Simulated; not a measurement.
GdCo2B2: single-point calculation (part 1 of 3)

- system: GdCo2B2 (I4/mmm, 5 atoms in the cell)
- method: DFT HSE06, scalar-relativistic, plane waves, PAW, spin-polarised (unnamed code)

It belongs to a series of runs on one base structure; here: volume 11.723 Å³/atom. Figures and captions count atoms from 1; the log counts them from 0 in places.

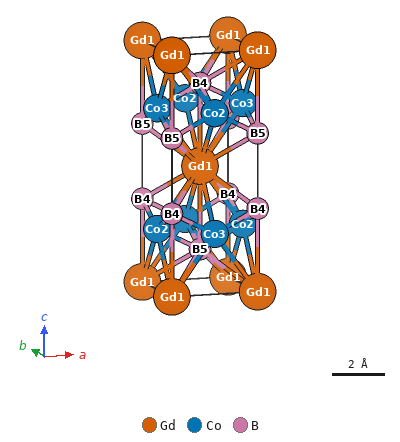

Fig. 1: The structure (ball-and-stick view of the cell 2 times as large as that of the calculation, set on its symmetry axes, seen slightly off an axis; atoms are numbered from 1 in the order of the input).

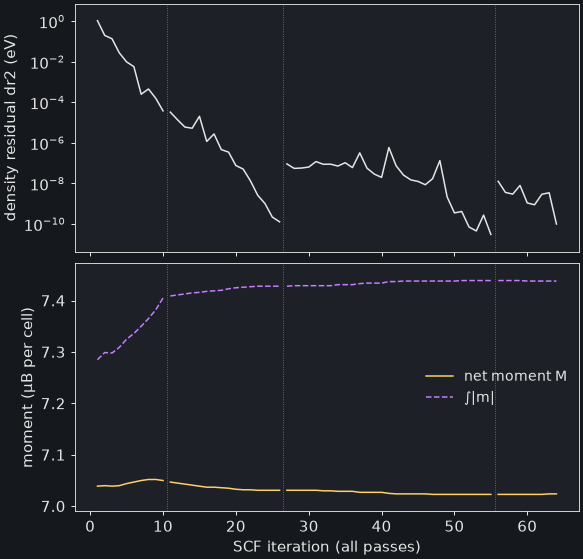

Fig. 2: Convergence of the self-consistent field: density residual dr2 and magnetic moment against the SCF iteration. Each stretch between dotted lines is one SCF of the hybrid functional between two exact rebuilds of the exchange operator by the outer loop. Early passes are stopped at a loose threshold. The passes take 10, 16, 29 and 9 iterations. The net moment stays at 7.0 μB per cell.

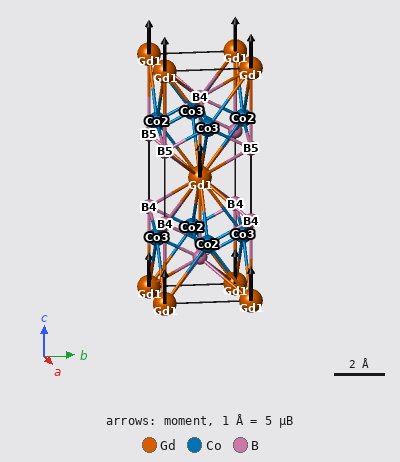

Fig. 3: Magnetic moments of the sites as black arrows (ball-and-stick view of the cell 2 times as large as that of the calculation, set on its symmetry axes, seen slightly off an axis; atoms are numbered from 1 in the order of the input); small moments hardly show. The run is collinear, so the axis drawn is arbitrary. Site moments: Gd1 (7.06 μB); Co2, Co3 (−0.09 μB). They are counted near the atoms and needn't add up to the moment of the cell.

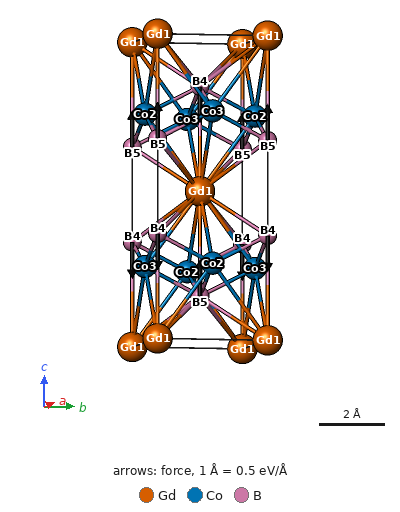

Fig. 4: Forces on the atoms as black arrows (ball-and-stick view of the cell 2 times as large as that of the calculation, set on its symmetry axes, seen at an oblique angle; atoms are numbered from 1 in the order of the input). The largest act on B4, B5 (0.58 eV/Å). The geometry is not a stationary point of this energy.

The input and output of the run follow.

## Input file
```yaml
crystal:
  lattice:
    - [-1.7561509167, 1.7561509167, 4.7514151261]
    - [1.7561509167, -1.7561509167, 4.7514151261]
    - [1.7561509167, 1.7561509167, -4.7514151261]
  atoms:
    - { symbol: Gd, position: [0.0, 0.0, 0.0], spin: 7.77 }
    - { symbol: Co, position: [0.75, 0.25, 0.5], spin: -0.17 }
    - { symbol: Co, position: [0.25, 0.75, 0.5], spin: -0.17 }
    - { symbol: B, position: [0.3440747094, 0.3440747094, 0.0] }
    - { symbol: B, position: [0.6559252906, 0.6559252906, 0.0] }
basis:
  ecutwfc: 420
  ecutrho_ratio: 4
kpoints:
  mp_grid: { grid: [8, 8, 8] }
hamiltonian:
  xc: hse06
scf:
  occupations: { method: gaussian, width: 0.05 }
output:
  forces: true
  stress: true
  eigenvalues: true
  populations: true
magnetization:
  spin_polarized: true
checkpoint:
  read: start.run
  write: ck
  compress: false
  write_wavefunctions: false
  write_every: 100000
```

Command:
```bash
dft run input.yaml --threads 4 --pin off --max-ram 8192MiB --backend cpu --events-out ev --progress --plain --runs-dir out
```

## What the program printed
```
Warning: output.stress: scf.convergence.dr2_threshold = 1e-7 eV (the SCF's general default) is looser than the 5e-10 eV advised for a printed stress (1e-10 eV for each atom of the cell: 5). What an SCF threshold leaves in a stress goes as its square root, and in the free energy as the threshold itself, and one threshold admits the most on a small cell: of the crystals measured, under no hybrid functional and no lock of the moments, on runs that ended without the residual-converged pass, on stresses that held no estimate of that error, the worst erred by over 100 MPa in a component at 1e-7 eV an atom and by under 5 at 1e-10. Set scf.convergence.dr2_threshold to 5e-10 eV or tighter. The threshold is an SCF's pass mark: one that does not reach it within its budget of iterations ends unconverged, or closes short of it on a stop that the run arms, and scf.convergence.dr2_threshold's page says what that costs each kind of run
Warning: output.stress: scf.exx.energy_threshold = 1e-6 eV is looser than the 5e-8 eV advised for a stress under a hybrid functional (1e-8 eV for each atom of the cell: 5). Every SCF of the exchange loop can meet its threshold on dr2 while the loop round them stops early: no threshold on dr2 bounds what that leaves in the stress. Set scf.exx.energy_threshold to 5e-8 eV or tighter. The threshold is the loop's pass mark: a loop that does not reach it within its budget of cycles ends unconverged, and scf.exx.energy_threshold's page has the law
Warning: checkpoint.read: spin seed differs: saved 079eac4d9879…, current 474a0dc73ed8…; the loaded state replaces the seed-built initial guess (but the starting_ns of a DFT+U solve that opens without the state's occupation matrices), so the run may converge into the producing seed's basin, or, where the symmetry group that follows from this deck's starting moments and starting_ns does not hold the saved magnetisation, lose that magnetisation at its first build. Where atoms have moved since the state was saved, this difference can also decide whether moments are moved with them. A self-consistent run of this deck without the state starts from its starting moments and, under a DFT+U term, its starting_ns
Warning: checkpoint.read: hamiltonian.xc differs: saved pbe, current hse06; the SCF iterates under this deck's functional from the saved state
Warning: checkpoint.read: the saved state's DFT+U term is not this run's: `term`: saved present, current none. As far as this difference goes, the run starts from the state without its orbitals and occupation matrices. It converges under its own deck, and can end on the saved state's solution where another lies lower in energy: compare its result with that of a run that reads no state
basis.fft_grid_basis auto: the FFT boxes are laid along the combinations [[1, 0, 1], [0, 1, 1], [0, 0, 1]] of the cell's own vectors, 3.512, 3.512 and 5.361 Å long. The dense box has 24×24×36 points. Along the cell's own vectors, as sized, it would have 36×36×36, 2.25 times as many. Of the 16 symmetry operations that the crystal satisfies within crystal.symmetry.tolerance (time reversal apart; of a slab, those that keep its plane) the dense box along the cell's own vectors carries 16, and the one as laid loses 12 of those. basis.fft_grid_basis: typed keeps the cell's own vectors: state it where this run's energies or levels are differenced outside the engine with another run's, or held beside a run that keeps those vectors.
Gd: projections on atomic orbitals take those of the free atom [Kr 4d10] 4f7 5s2 5p6 5d1 6s2, of charge +0.00 (hamiltonian.pseudopotentials.projection_atoms); the dataset's partial waves leave at most 2.5e-4 of an orbital's norm unspanned inside its sphere
Engine: dft, aarch64-unknown-linux-gnu
Pseudopotentials: kind: paw
Pseudopotential: Gd, paw, valence charge 18, recommended cutoff 420 eV (normal), Gd.paw
Pseudopotential: Co, paw, valence charge 17, recommended cutoff 420 eV (normal), Co.paw
Pseudopotential: B, paw, valence charge 3, recommended cutoff 420 eV (normal), B.paw
Functional definition: HSE06
  parameter a = 0.25
  parameter omega = 0.11/bohr
  exchange = pbe_x - a*pbe_x_sr(omega) + a*exact_x_sr(omega)
  correlation = pbe_c
Crystal: 5 atoms, lattice volume = 58.615 Å³
Basis set: ecut = 420 eV, 1119 PW (Γ), FFT grids on a1+a3, a2+a3, a3, exchange–correlation on 48×48×72 points (8 copies of the dense FFT grid, shifted against one another)
Bands: 40, of which v1, the nominal top of the filled ones, is band 29 counted from 1 (28 counted from 0)
Symmetry: 16 space group operations
Space group: I4/mmm (ITA 139), of the structure as read, at distance tolerance 3.9e-5 Å
Magnetic group: BNS 139.531 (UNI 1191), of the structure as read, at distance tolerance 3.9e-5 Å
k-points: 59 of 512
Non-local potential: Gd, projectors of the file, l = 0: 3, l = 1: 2, l = 2: 2, l = 3: 3
Non-local potential: Co, projectors of the file, l = 0: 3, l = 1: 2, l = 2: 3, l = 3: 1
Non-local potential: B, projectors of the file, l = 0: 2, l = 1: 2, l = 2: 1
PAW form: soft (Blöchl's): semilocal exchange-correlation on the pseudo side does not see the compensation charge
PAW frozen core: Gd, regenerated for the run's functional, and the local potential with it (the file was generated under x = pbe(κ = 0.804, μ = 0.2195149727645171), c = pbe(β = 0.06672455060314922))
PAW frozen core: Co, regenerated for the run's functional, and the local potential with it (the file was generated under x = pbe(κ = 0.804, μ = 0.2195149727645171), c = pbe(β = 0.06672455060314922))
PAW frozen core: B, regenerated for the run's functional, and the local potential with it (the file was generated under x = pbe(κ = 0.804, μ = 0.2195149727645171), c = pbe(β = 0.06672455060314922))
PAW one-centre angular grid: Gd, 590 points (default); XC on 96 Gauss nodes
PAW one-centre angular grid: Co, 590 points (default); XC on 64 Gauss nodes
PAW one-centre angular grid: B, 110 points (default); XC on 64 Gauss nodes
Initial density: read from a saved state, or passed on in memory by an earlier SCF of this step, an earlier step, the calling program or the single point that the run made first
Starting moments: Σ|m| = 8.11 μB on 3 of 5 sites; this step starts from the density that it was given
Initial wavefunctions: pseudopotential atomic-orbital guess
Functional: x = pbe(κ = 0.804, μ = 0.2195149727645171) + 0.25 (exact − pbe) at short range (hse, ω = 0.20786987370883472 Å⁻¹), c = pbe(β = 0.06672455060314922); HSE06 as pw.x's `hse` composes it (authors' and Libxc's form: `xc: wpbeh`)
Exchange kernel: α = 0.2500, screened, ω = 0.2079 Å⁻¹, Wigner–Seitz truncation, v(0) = 1046.9252 eV·Å³, q-mesh 8×8×8, nearest image of the exchange supercell L = 28.10 Å, pair-density grid 24×24×32, without the augmentation charges, whose exchange is taken in its separable form by FFT convolution over the k-point mesh (the finest that the files' search goes to), smooth part of the exact exchange by density-matrix convolution
Frozen-core exchange: fock
iter 1 solved again at ethr=1.61e-3 eV; its pass at ethr=1.00e-1 eV (dr2=9.35e-1 eV) is discarded
SCF iter   1: F=—  HF=-19896.749363 eV  |F-HF|=—  |Δ(HF+E_count)|=         —  Δρ=2.11e-2 (↑2.11e-2 ↓1.98e-2)  dr2=1.06e0  dr2_m=2.90e-3  M=7.039 μB ∫|m|=7.285 μB  β_m=0.30  ethr=1.61e-3  ⟨swp⟩=3.8  Hψ=20008  notcnv=0
preconditioner: auto → Kerker (q_TF=auto, 2.724 Å⁻¹)  [metal: Δε(μ)=0.009 eV  Ē_g=11.752 eV  σ=0.050 eV  W_gap=0.10  n_scr=24 (ndim 8)  ℏωp=30.7 eV  f_vac=0.000  D(μ)=1.36/eV (n_scr^D=10)]
spin=Collinear: Kerker preconditioning applied to the charge; magnetization (m = ρ↑ − ρ↓) channel mixes plain (no charge-response kernel on spin).
SCF iter   2: F=—  HF=-19896.748664 eV  |F-HF|=—  |Δ(HF+E_count)|=   6.99e-4  Δρ=7.71e-3 (↑7.71e-3 ↓6.66e-3)  dr2=1.97e-1  dr2_m=1.91e-3  M=7.040 μB ∫|m|=7.299 μB  β_m=0.39  ethr=1.61e-3  ⟨swp⟩=2.0  Hψ=9444  notcnv=0
SCF iter   3: F=—  HF=-19896.710080 eV  |F-HF|=—  |Δ(HF+E_count)|=   3.86e-2  Δρ=5.32e-3 (↑5.32e-3 ↓5.13e-3)  dr2=1.35e-1  dr2_m=3.88e-4  M=7.039 μB ∫|m|=7.298 μB  β_m=0.43  ethr=3.14e-4  ⟨swp⟩=3.7  Hψ=10818  notcnv=0
SCF iter   4: F=—  HF=-19896.690419 eV  |F-HF|=—  |Δ(HF+E_count)|=   1.97e-2  Δρ=3.51e-3 (↑3.51e-3 ↓3.05e-3)  dr2=2.72e-2  dr2_m=8.80e-5  M=7.040 μB ∫|m|=7.309 μB  β_m=0.72  ethr=2.24e-4  ⟨swp⟩=3.2  Hψ=9816  notcnv=0  defer=1
SCF iter   5: F=—  HF=-19896.690221 eV  |F-HF|=—  |Δ(HF+E_count)|=   1.98e-4  Δρ=2.88e-3 (↑2.88e-3 ↓2.32e-3)  dr2=9.74e-3  dr2_m=8.90e-5  M=7.044 μB ∫|m|=7.325 μB  β_m=0.84  ethr=4.41e-5  ⟨swp⟩=3.5  Hψ=11037  notcnv=0  defer=1
SCF iter   6: F=—  HF=-19896.690045 eV  |F-HF|=—  |Δ(HF+E_count)|=   1.76e-4  Δρ=2.07e-3 (↑1.63e-3 ↓2.07e-3)  dr2=5.69e-3  dr2_m=4.07e-5  M=7.047 μB ∫|m|=7.336 μB  β_m=0.92  ethr=1.60e-5  ⟨swp⟩=3.3  Hψ=11318  notcnv=0
iter 7 solved again at ethr=3.11e-7 eV; its pass at ethr=9.42e-6 eV (dr2=1.80e-4 eV) is discarded
SCF iter   7: F=—  HF=-19896.689670 eV  |F-HF|=—  |Δ(HF+E_count)|=   3.75e-4  Δρ=5.81e-4 (↑3.68e-4 ↓5.81e-4)  dr2=2.48e-4  dr2_m=5.45e-5  M=7.050 μB ∫|m|=7.350 μB  β_m=0.96  ethr=3.11e-7  ⟨swp⟩=3.4  Hψ=17705  notcnv=0  defer=1
SCF iter   8: F=—  HF=-19896.689832 eV  |F-HF|=—  |Δ(HF+E_count)|=   1.62e-4  Δρ=7.12e-4 (↑7.12e-4 ↓1.93e-4)  dr2=4.49e-4  dr2_m=4.66e-5  M=7.052 μB ∫|m|=7.365 μB  β_m=0.98  ethr=3.11e-7  ⟨swp⟩=4.0  Hψ=11580  notcnv=0
SCF iter   9: F=—  HF=-19896.689974 eV  |F-HF|=—  |Δ(HF+E_count)|=   1.43e-4  Δρ=4.77e-4 (↑4.77e-4 ↓1.53e-4)  dr2=1.57e-4  dr2_m=1.78e-5  M=7.052 μB ∫|m|=7.382 μB  β_m=0.91  ethr=3.11e-7  ⟨swp⟩=3.9  Hψ=10550  notcnv=0
SCF iter  10: F=-19896.690065 eV  HF=-19896.690104 eV  |F-HF|=3.84e-5  |Δ(HF+E_count)|=   1.29e-4  Δρ=2.55e-4 (↑1.49e-4 ↓2.55e-4)  dr2=3.73e-5  dr2_m=1.90e-5  M=7.050 μB ∫|m|=7.405 μB  ethr=2.32e-7  ⟨swp⟩=4.3  Hψ=10878  notcnv=0
SCF 1 stopped early in 10 iterations: F = -19896.690065 eV  dr2 = 3.73e-5
  Residual-converged pass: ⟨swp⟩=4.4  Hψ=14898  notcnv=0  max |occ|·‖R‖ = 6.6e-6 eV (tolerance 6.7e-6 eV)  dr2=3.77e-5  dr2_m=1.92e-5  dr2_onsite=3.11e-5  max |Δocc| = 2.6e-7
  greatest PAW one-centre occupation: 1.002 electrons in one spin orbital (limit 2), on the Gd atom at site 0 (counted from 0), in its partial waves of l = 0
hybrid outer 1: dexx = +1.257e-1 eV, tail = 6.96e-4 eV
Initial density: handed on by an earlier stage of this run
Initial wavefunctions: those handed on with the density
Exchange kernel: α = 0.2500, screened, ω = 0.2079 Å⁻¹, Wigner–Seitz truncation, v(0) = 1046.9252 eV·Å³, q-mesh 8×8×8, nearest image of the exchange supercell L = 28.10 Å, pair-density grid 24×24×32, without the augmentation charges, whose exchange is taken in its separable form by FFT convolution over the k-point mesh (the finest that the files' search goes to), smooth part of the exact exchange by density-matrix convolution
Frozen-core exchange: fock
```

The HSE06 single point behind this (5 atoms in its input) needed 8.2 min (wall time) on 4 threads of Arm Neoverse V1, with a peak memory of 7.1 GiB. The host was shared, and the unnamed code was a development build.
